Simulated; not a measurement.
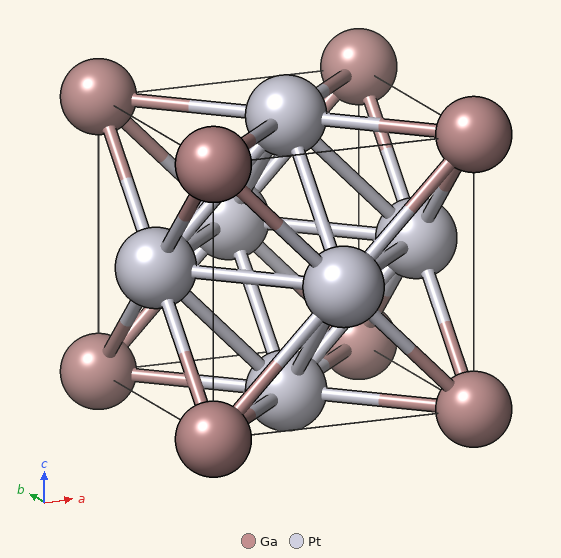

Figure: ball-and-stick view slightly off an axis. The conventional unit cell is drawn as a box.

GaPt3, Cu₃Au (L1₂) type, space group Pm-3m (No. 221), a = 3.942 Å, b = 3.942 Å, c = 3.942 Å, α = 90.00°, β = 90.00°, γ = 90.00°. Provenance: a random cell made by a generator, so it need not be a real form of the compound. Earlier steps of the study, as a rule a relaxation of our own, may have changed the cell and positions, so they can lie some per cent off the listed ones. A calculation with the program used it as input.

This one geometry was computed with an electronic-structure code (DFT, plane waves, PAW) at three levels of theory: PBE with spin-orbit coupling, r2SCAN and PBE.

Q: Which level gives the highest pressure at this volume, and what does that say about its equilibrium volume?

A: Highest: PBE with spin-orbit coupling (-0.1 GPa) and PBE (0.0 GPa), which points to the largest equilibrium volume. Lowest, with the smallest volume: r2SCAN (-5.9 GPa). Levels within 0.5 GPa of each other can't be told apart.

Q: How does the band gap change with the level of theory?

A: All levels give a metal.

Q: Collect the results in a table.

A:
| level | cutoff (eV) | k-mesh of the run's cell | gap (eV) | pressure (GPa) |
| --- | --- | --- | --- | --- |
| PBE with spin-orbit coupling | 420 | 12×12×12 | metal | -0.1 |
| r2SCAN | 500 | 12×12×12 | metal | -5.9 |
| PBE | 420 | 12×12×12 | metal | 0.0 |

Gaps are taken on the k-mesh, the band path or extra points of each run.

Wall times with 4 atoms in the input: PBE single point, 89 s; r2SCAN single point, 2.7 min; PBE single point with spin-orbit coupling, 4.2 min. They ran on one thread of Intel Xeon at 2.5 GHz (Skylake/Cascade Lake). Launch command: `dft run input.yaml --threads 1 --pin off --max-ram 2560MiB --backend cpu --events-out ev --progress --plain --runs-dir out`. This isn't a like-for-like benchmark. The hosts were shared, so the times are rough. The program was a development build.
